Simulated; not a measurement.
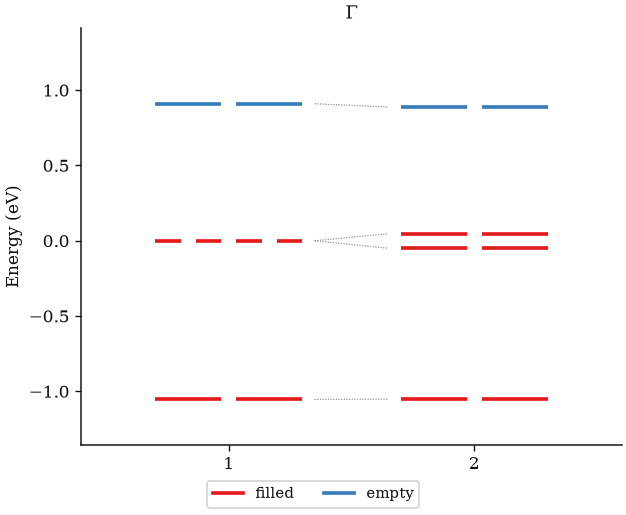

Levels at Γ, each bar one state with spin counted. Zero is the valence top without spin-orbit coupling, and the two sets are aligned on the mean of the six top valence states at Γ.

System: NiAs-type AgCl, space group P6_3/mmc, 4 atoms in the cell, relaxed with r2SCAN; a = 4.005 Å, c = 6.201 Å (hexagonal axes). Run without spin-orbit coupling: PBE, built-in PAW set, 12×12×4 k mesh, 420 eV cutoff, Fermi-Dirac smearing of 0.02 eV. Run with it: PBE, built-in PAW set, 12×12×4 k mesh, 420 eV cutoff, Fermi-Dirac smearing of 0.02 eV. Neither carries moments.

> Which column includes spin-orbit coupling?

Column 2: it splits levels that are degenerate in column 1.

> How does spin-orbit coupling change the valence top at Γ?

Without it a twofold level lies 1.054 eV above a single one. The coupling mixes them into three pairs, the lower two 0.097 and 1.099 eV under the top one.

> What happens to the direct gaps?

The vertical gap goes from 0.91 to 0.84 eV at Γ.

> And the smallest gap over all k points computed?

It narrows from 0.91 eV (valence top at Γ, conduction bottom at Γ) to 0.84 eV.

LDA, GGA and most meta-GGA functionals understate gaps. The usual form of AgCl is rocksalt.

Run times: of two timed runs behind this (inputs of 4 atoms), the shorter took 11 s of wall time and the longer 47 s, on 2 threads (processor not recorded). Among them: PBE band structure, 11 s. The program was a development build.
